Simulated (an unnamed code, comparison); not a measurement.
System: Pb₂CoTeO₆, space group R-3 (No. 148).

Computed with the unnamed code: density functional and related methods for the ideal system with static nuclei, beside a published experiment.

measurement temperature 210 K.

The measurement: neutron powder diffraction; polycrystalline, solid state reaction.

Settings: PBE: 420 eV, k mesh 4×4×4, own relaxed cell; PBE+U: 420 eV, k mesh 4×4×4, own relaxed cell; r2SCAN: 500 eV, k mesh 4×4×4, own relaxed cell.

Levels marked +U use U_eff: Co 3.3 eV.

Describe the result: the rhombohedral angle by several levels of theory beside the measured value. The cases: PBE; PBE+U; r2SCAN.

The measured value is 60.24 °. About equally near: r2SCAN; PBE. From nearest to farthest: r2SCAN 60.58 (+0.34); PBE 60.62 (+0.38); PBE+U 60.91 (+0.67) (values in °). All levels lie above the measurement.

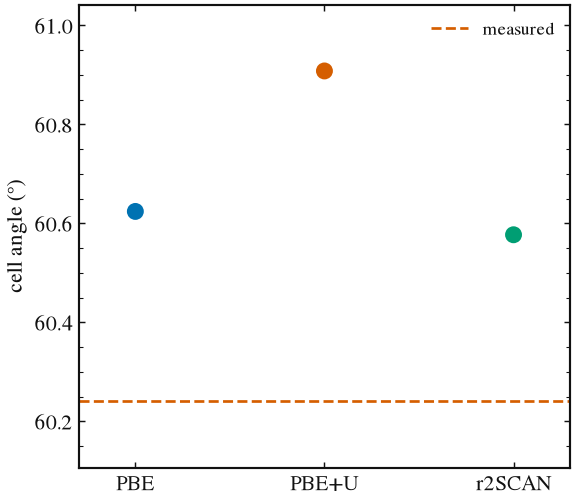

Keep in mind: about the measurement: angle of the primitive rhombohedral cell, at the edge of the transition to the monoclinic phase; about the measurement and the calculation: same angle of the primitive rhombohedral cell of the R-3 phase; measured at 210 K near the monoclinic transition, computed for static nuclei.

Notes kept with the whole set of runs made for this paper; some concern runs or levels that aren't shown here:
- Runs in an order other than the parallel one start from the cell relaxed with parallel moments.
- Several PBE runs start on purpose from the saved state of the run before and warn of a different spin seed; their moments stay within 0.005 μB of the ground state's.
- Several PBE+U runs start on purpose from the saved state of the run before and warn of a different spin seed; their moments stay within 0.005 μB of the ground state's.
- Several r2SCAN runs start on purpose from the saved state of the run before and warn of a different spin seed; their moments stay within 0.005 μB of the ground state's.
- The PBE state lowers the symmetry to space group 2 (strain up to 0.1 %, atoms up to 0.01 Å off their sites); cell and positions are averaged back to R-3 for the comparison.
- The r2SCAN state lowers the symmetry to space group 2 (strain up to 0.1 %, atoms up to 0.01 Å off their sites); cell and positions are averaged back to R-3 for the comparison.
- Under +U the open shells can settle in a state that is not the lowest; the run searched for lower states on a coarse mesh only.
- the start cell is a prototype of the structure type filled with these elements, not a measured one.

Wall times with 20 atoms in the input, where recorded: PBE+U cell relaxation, 43 s on 8 threads of Arm Neoverse V1; r2SCAN cell relaxation, 5.1 min on 8 threads of Intel Xeon Platinum 8259CL (Skylake/Cascade Lake); PBE cell relaxation, 7.1 min on 4 threads of Intel Xeon Platinum 8259CL (Skylake/Cascade Lake). Launch command of the longest: `dft run input.yaml --threads 4 --pin off --max-ram 10240MiB --backend cpu --events-out ev --progress --plain --runs-dir out`. Each time covers all that its run computed. The hosts were shared, so the times are rough. The unnamed code was a development build.
